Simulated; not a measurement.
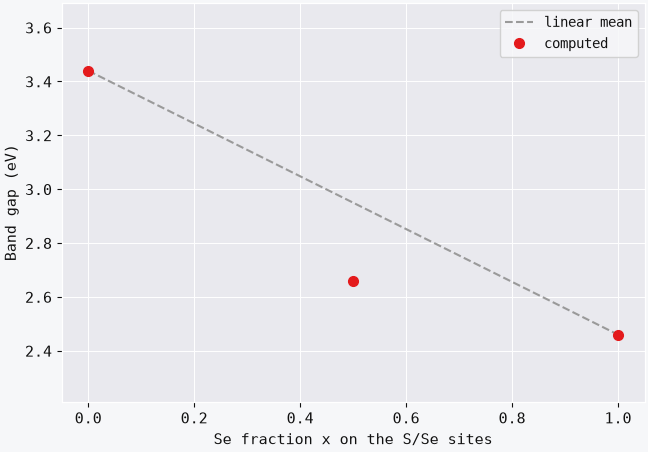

Band gap against composition for ordered alloys between ZnS (x = 0) and ZnSe (x = 1) on the wurtzite lattice, each cell relaxed with r2SCAN. Gaps are the smallest over the k points computed, and direct or indirect in the zone of each ordered cell. Method: HSE06, built-in PAW set, no spin polarisation, no spin-orbit coupling.

### How large is the bowing?

With b = (linear mean − gap)/[x(1 − x)], the cells give 1.2 eV for Zn₂SeS (P3m1).

| cell | x | atoms | space group | volume (Å³/atom) | gap (eV) | kind |
| --- | --- | --- | --- | --- | --- | --- |
| ZnS | 0.00 | 4 | P6_3mc | 19.58 | 3.44 | direct |
| Zn₂SeS | 0.50 | 4 | P3m1 | 21.14 | 2.66 | direct |
| ZnSe | 1.00 | 4 | P6_3mc | 22.75 | 2.46 | direct |

The end compounds differ by 5.1 % in lattice parameter (cube root of the volume). Small ordered cells aren't random alloys; their gaps depend on the ordering. The k mesh is thin for exact exchange. The PAW data sets were made with another functional. Zn₂SeS and ZnSe: spin-orbit coupling is left out, which matters for Se. The usual form of ZnS is zincblende, though both occur. Zn₂SeS: the cell was built by a generator and needn't be a form met in nature. The usual form of ZnSe is zincblende.

Run times: 3 timed runs behind this (HSE06 single point; inputs of 4 atoms) took 2.1 to 8.6 min of wall time each, on 2 threads of various Arm Neoverse and Intel Xeon processors. Launch command: `dft run input.yaml --threads 2 --pin off --max-ram 2211MiB --backend cpu --events-out ev --progress --plain --runs-dir out`. The hosts were shared, so the times are rough. The program was a development build.
